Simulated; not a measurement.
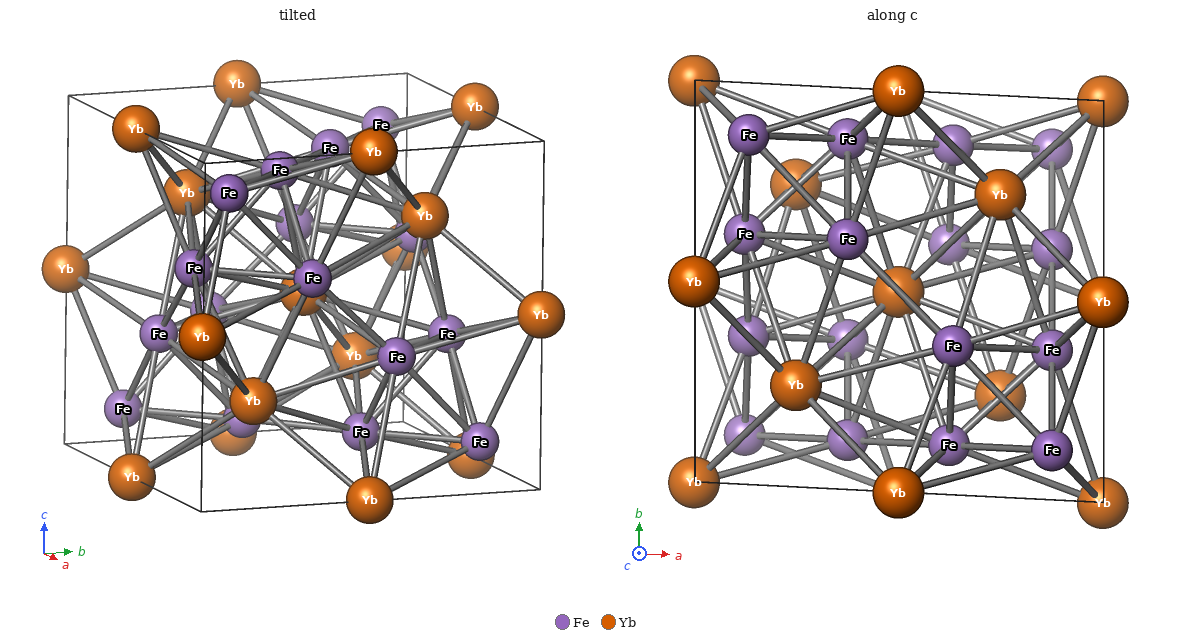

An orthographic ball-and-stick view of the structure, slightly off an axis and along the c axis. The edges of the drawn cell (a repeat of the simulation cell) are marked. Cell: a = 7.25 Å, b = 7.11 Å, c = 6.84 Å, α = 91.19°, β = 88.16°, γ = 92.93°.

The picture shows a known structure type with the cell strained and the atoms shaken on purpose; the geometry isn't optimised. It was the input of a calculation with the program.

Notes on the structure:

The material is YbFe₂. The cell has no symmetry but its translations (space group P1). It is a distorted form of a face-centred cubic structure, space group Fd-3m (No. 227) within 0.60 Å: cubic Laves phase (C15, MgCu₂ type). Counting shared atoms by their share gives 8 Yb, 16 Fe, or 24 atoms.

Level of theory and settings: unnamed code, DFT, PAW plane waves, PBE, an energy cutoff of 420 eV, k-points about 0.37 Å⁻¹ apart, Fermi-Dirac smearing of 0.1 eV, collinear spins.

Which atoms carry magnetic moments in this run, and how do they order?

The state reached is ferromagnetic. Sizes: Fe 1.6 to 1.7 μB; net moment 6.6 μB in the run's cell of 6 atoms.

Metal, semiconductor or insulator?

No gap: in this calculation bands cross the Fermi level.

State the Bader charges by element.

Yb +1.09 e; Fe -0.57 to -0.53 e.

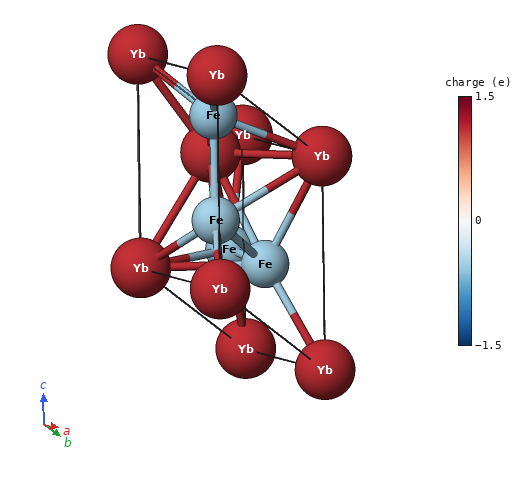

The atoms coloured by those charges. The run's cell of 6 atoms is drawn in a reduced setting, so axes and origin can differ from the first picture.

Does this geometry sit at a stationary point of the energy?

No. The largest force is 0.66 eV/Å, on Fe. The pressure is 6.3 GPa, so the cell would expand. The stress isn't hydrostatic: its largest component is 8.5 GPa in size.

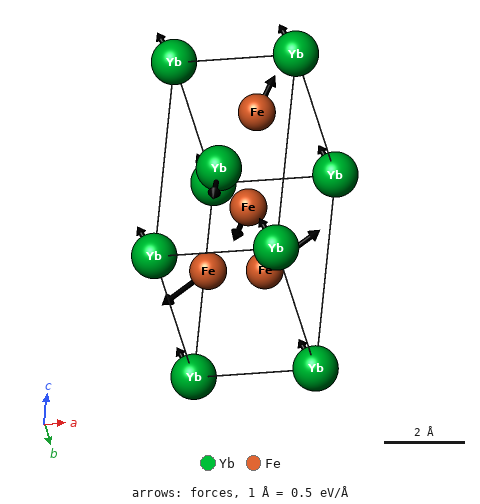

The forces as arrows. The run's cell of 6 atoms is drawn in a reduced setting, so axes and origin can differ from the first picture.

The run behind this (6 atoms in its input) took 8.1 min on one thread (processor not recorded). The program was a development build.
